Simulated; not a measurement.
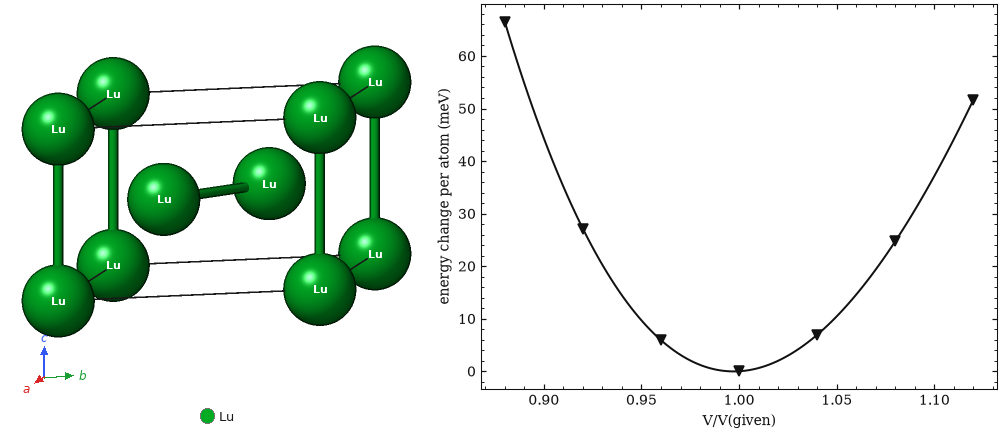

Plotted: energy change per atom against V/V(given) for Lu, space group P6/mmm (No. 191). The conventional cell is drawn beside the plot.

The given structure:
```yaml
crystal:
  lattice:
    - [5.32429, 0.00000, 0.00000]
    - [-2.66214, 4.61097, 0.00000]
    - [0.00000, 0.00000, 3.34401]
  atoms:
    - { symbol: Lu, position: [0.00000, 0.00000, 0.00000] }
    - { symbol: Lu, position: [0.33333, 0.66667, 0.50000] }
    - { symbol: Lu, position: [0.66667, 0.33333, 0.50000] }
```

Calculation: plane-wave DFT, scalar-relativistic PAW made under PBE with cores redone for the functional, no dispersion; the given relaxed cell is scaled uniformly, energy at zero smearing counts from the unscaled cell, pressure at the given Fermi-Dirac smearing is positive in compression. Level: PBEsol, no spin polarisation.

```json
{"setting": "wave cutoff", "value": "420 eV"}
{"setting": "smearing width", "value": "0.1 eV"}
{"setting": "k mesh", "value": "8×8×11"}
```

V(given) is 27.37 Å³/atom.

From this curve and the settings, what does the calculation give for the pressure at the same points?

The pressure falls from 7.42 GPa at V/V(given) 0.88 to −4.43 GPa at 1.12, and changes sign near 1.00.

```json
{"V/V(given)": "0.88", "pressure (GPa)": "7.42"}
{"V/V(given)": "0.92", "pressure (GPa)": "4.49"}
{"V/V(given)": "0.96", "pressure (GPa)": "2.04"}
{"V/V(given)": "1.00", "pressure (GPa)": "-0.01"}
{"V/V(given)": "1.04", "pressure (GPa)": "-1.74"}
{"V/V(given)": "1.08", "pressure (GPa)": "-3.20"}
{"V/V(given)": "1.12", "pressure (GPa)": "-4.43"}
```

Cost: 7 timed runs behind this (PBEsol equation of state; inputs of 3 atoms) needed 8.7 to 13 s of wall time each (median 12 s), on 2 threads of Arm Neoverse V2. The hosts were shared with other jobs. The program was a development build.
